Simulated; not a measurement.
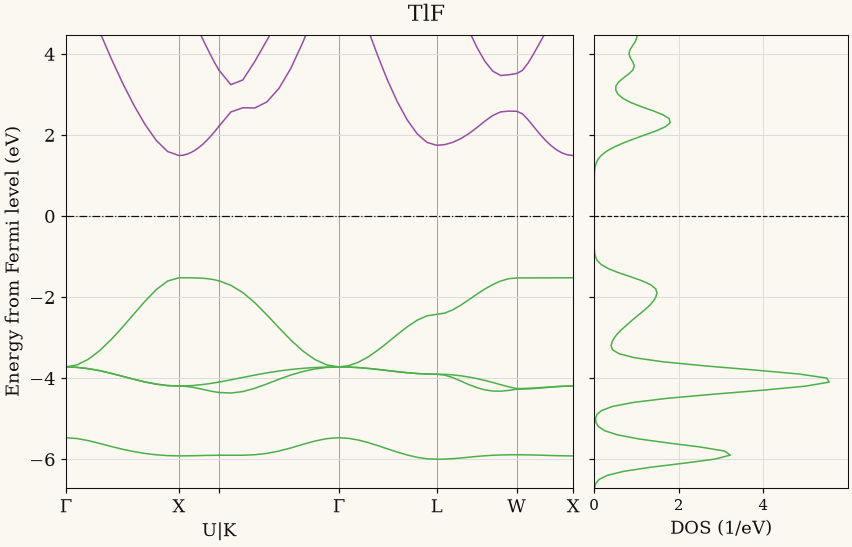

Write a caption that states what the plot shows.

Band structure and density of states of zincblende TlF, space group F-43m (No. 216), 2 atoms in the primitive cell, relaxed with r2SCAN (cubic a = 6.026 Å). Level of theory: PBE, built-in PAW set, no spin polarisation, no spin-orbit coupling, 8×8×8 k mesh, 420 eV cutoff, Fermi-Dirac smearing of 0.02 eV. Energies are counted from the Fermi level. The DOS curve is built from the levels of the k mesh with Gaussians 0.55 eV wide, which also blur the band edges; ripples of that width can come from the mesh.

The bands leave a gap. The gap along this path is 3.02 eV and direct: both edges lie at X. The top valence level at X is a single band, not degenerate (spin aside). The direct gaps are 4.11 eV at W, 3.02 eV at X and 4.17 eV at L. Within the window shown, the tallest peak of the filled states lies 2.6 eV under the valence-band top, at about 5.6 states per eV and cell.

Spin-orbit coupling is left out, which matters for Tl. The cell was built by a generator and needn't be a form met in nature.

Timing: the PBE band structure behind this (2 atoms in its input) took 1.6 s of wall time on 2 threads of Arm Neoverse V2. Command: `dft run input.yaml --threads 2 --pin off --max-ram 2211MiB --backend cpu --events-out ev --progress --plain --runs-dir out`. The host was shared, so the time is rough. The program was a development build.
